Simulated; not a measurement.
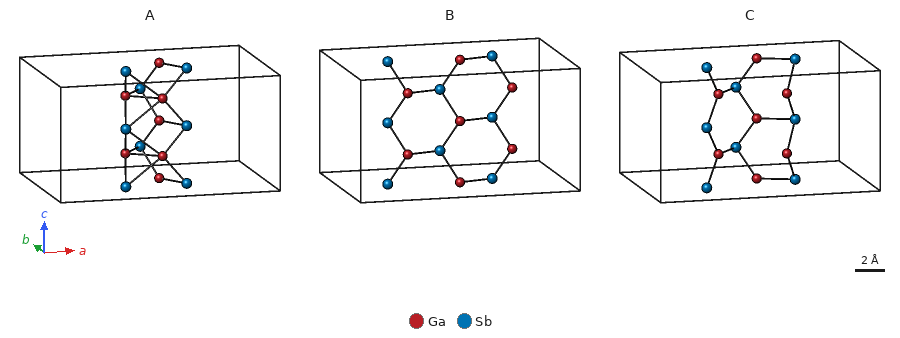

3 geometries from one relaxation of a wire of composition GaSb, in shuffled order. Style: ball-and-stick. Shown: the 2 repeat of the cell, with the vacuum cut short, slightly off an axis.

Case: zigzag ribbon, 3 formula units a period.

The calculation used DFT PBE, scalar-relativistic, plane waves, PAW. Set-up: plane-wave cutoff 420 eV; k-point mesh 1 × 1 × 12; occupations gaussian; smearing width 0.05 eV; no spin polarisation; cell relaxed at fixed a, b, alpha, beta, gamma; force threshold 0.02 eV/Å; at most 45 steps.

Q: Order the frames from highest to lowest energy.

A: B, C, A. They are steps 0, 13, 34, at +1.267 eV per cell of the calculation, +0.786 eV per cell of the calculation relative to the last. After 32 accepted moves (34 points after the start) the energy has fallen by 1.267 eV per cell of the calculation. The largest force component goes from 0.37 to 0.0079 eV/Å. The line search rejected the trial step at point 22 of the run, counted from 0. At 1 point the geometry stayed and the basis and grid were re-selected for the new cell (energy shift of 2.2 meV per cell of the calculation at most each time). The atom that moves furthest relative to the centre of the atoms is a Ga atom (3.98 Å). By element the largest moves are Ga 3.98 Å, Sb 2.83 Å. Along the periodic axis the drawn cell goes c 8.751 → 8.241 Å (−5.8 %). Among the contacts that change: Ga–Sb 9.135 → 3.360 Å, Ga–Ga 7.579 → 2.777 Å, Ga–Sb 2.621 → 2.726 Å, Ga–Sb 2.621 → 2.696 Å. New bonds form, among them: Ga–Ga (7.58 → 2.78 Å). Among the angles between lasting bonds that change: Ga–Sb–Ga 113.2° → 72.2°, Ga–Sb–Ga 113.2° → 80.2°, Sb–Ga–Sb 113.2° → 129.2°. Cost: 5.2 min on 4 threads of Arm Neoverse V2, on a shared host, peak memory 1.3 GiB.

Limits of the set-up: the k-point mesh is coarse for a cell with partly filled bands.
